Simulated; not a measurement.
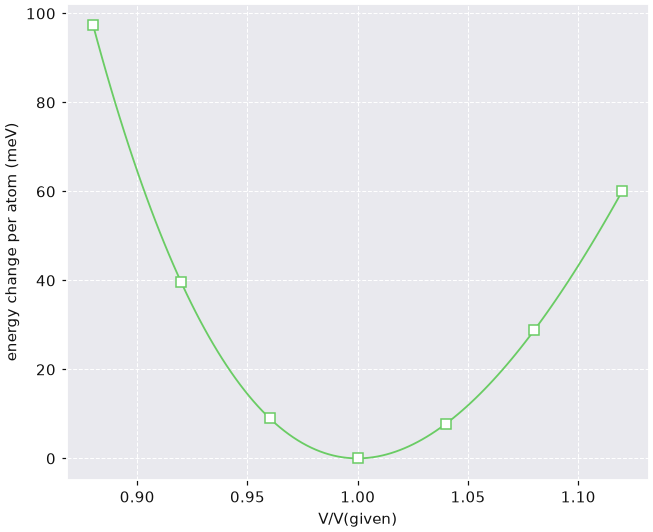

The picture above shows the energy change per atom against V/V(given).

Calculation: plane-wave DFT, scalar-relativistic PAW made under PBE with cores redone for the functional, no dispersion; the given relaxed cell is scaled uniformly, energy at zero smearing counts from the unscaled cell, pressure at the given Fermi-Dirac smearing is positive in compression. Level: PBE, no spin polarisation.

> For which of these solids was it computed?
A. Cu, P6_3/mmc (No. 194), 12.0 Å³/atom
B. Ca, P6_3/mmc (No. 194), 42.4 Å³/atom
C. Mo, Pm-3m (No. 221), 17.7 Å³/atom

A, Cu: energy change per atom from 0.00 meV to 97.32 meV, V0 11.97 Å³/atom, B0 140 GPa. The others give: Ca, energy change per atom from 0.00 meV to 39.45 meV, V0 42.41 Å³/atom, B0 17.4 GPa; Mo, energy change per atom from 0 meV to 168 meV, V0 17.54 Å³/atom, B0 190 GPa.

Timing: 21 timed runs behind this (PBE equation of state) took 2 to 19 s of wall time each (median 5 s), on one thread of Intel Xeon Platinum 8259CL (Skylake/Cascade Lake). The hosts were shared, so the times are rough. The program was a development build.
